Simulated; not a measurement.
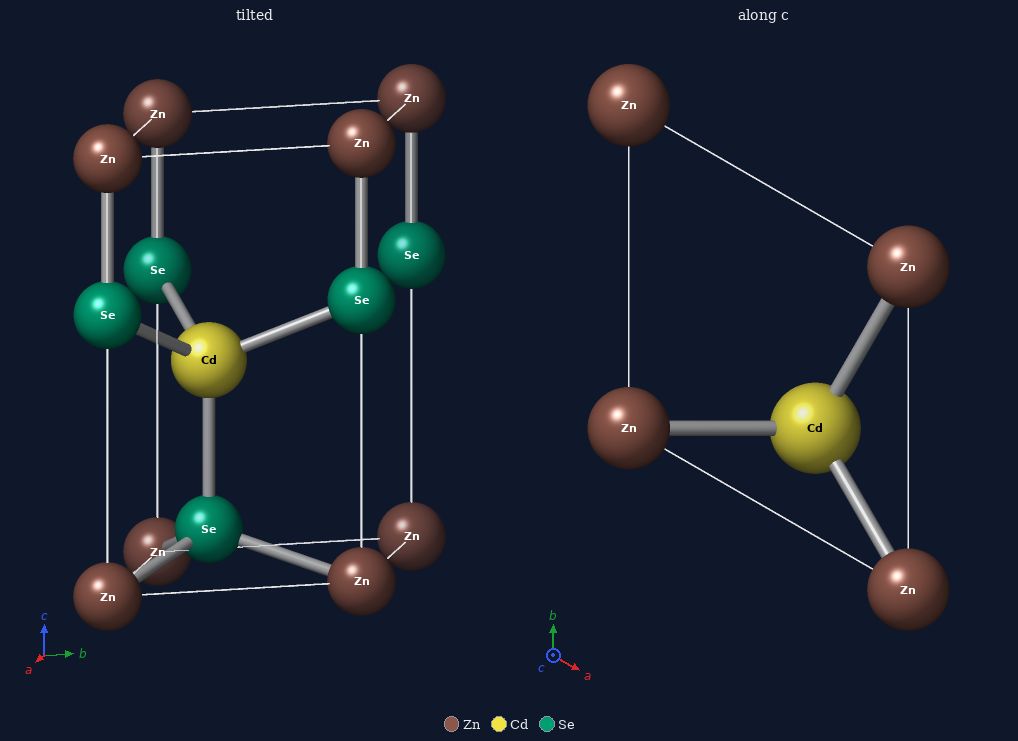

Structure drawing (ball-and-stick), viewed slightly off an axis and along the c axis. The conventional unit cell is drawn as a box. Cell: a = 4.20 Å, b = 4.20 Å, c = 6.95 Å, α = 90.00°, β = 90.00°, γ = 120.00°.

Provenance: a structure type filled with these elements by a generator (whether the compound takes this form wasn't checked). Earlier steps of the study may have refined or changed the cell and positions. It was the input of a calculation with the program.

What can be read from this drawing?

Answer. The structure is one of ZnCdSe₂. The symmetry is that of P3m1 (No. 156), on a primitive hexagonal lattice. Cell content: 1 Zn, 1 Cd, 2 Se, that is 1 formula unit. The Zn atoms are each bonded to four Se in a tetrahedral arrangement at about 2.5 Å. Each Cd atom is coordinated by four Se in a tetrahedral arrangement at about 2.6 Å. Se takes two kinds of site: 1c with three Zn and one Cd in a tetrahedral arrangement (about 2.5 Å to Zn, 2.7 Å to Cd); 1a with three Cd and one Zn in a distorted tetrahedral arrangement (about 2.6 Å to Cd, 2.5 Å to Zn). The bonds build a three-dimensional framework.

Computational set-up: DFT PBEsol, scalar-relativistic, plane waves, PAW, an energy cutoff of 420 eV, a 6×6×4 k-point mesh, Gaussian smearing of 0.02 eV, no spin polarisation.

Is it conducting or gapped at this level?

Answer. A semiconductor at this level, with a gap of 0.52 eV, direct.

What charge does Bader's analysis assign to each element?

Answer. Zn +0.74 e; Cd +0.68 e; Se -0.71 e.

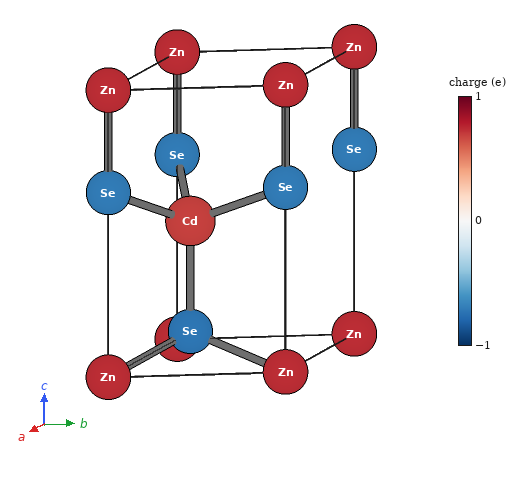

The atoms coloured by those charges. The run's cell of 4 atoms is drawn.

Is this an equilibrium geometry for the method given?

Answer. No. The largest force is 0.04 eV/Å, on Cd. The pressure is -2.8 GPa, so the cell would contract.

Cost: the PBEsol single point behind this (4 atoms in its input) needed 1.8 min (wall time) on one thread of Intel Xeon at 2.7 GHz, with a peak memory of 0.6 GiB. Launch command: `dft run input.yaml --threads 1 --pin off --max-ram 2560MiB --backend cpu --events-out ev --progress --plain --runs-dir out`. The host was shared, so the time is rough. The program was a development build.
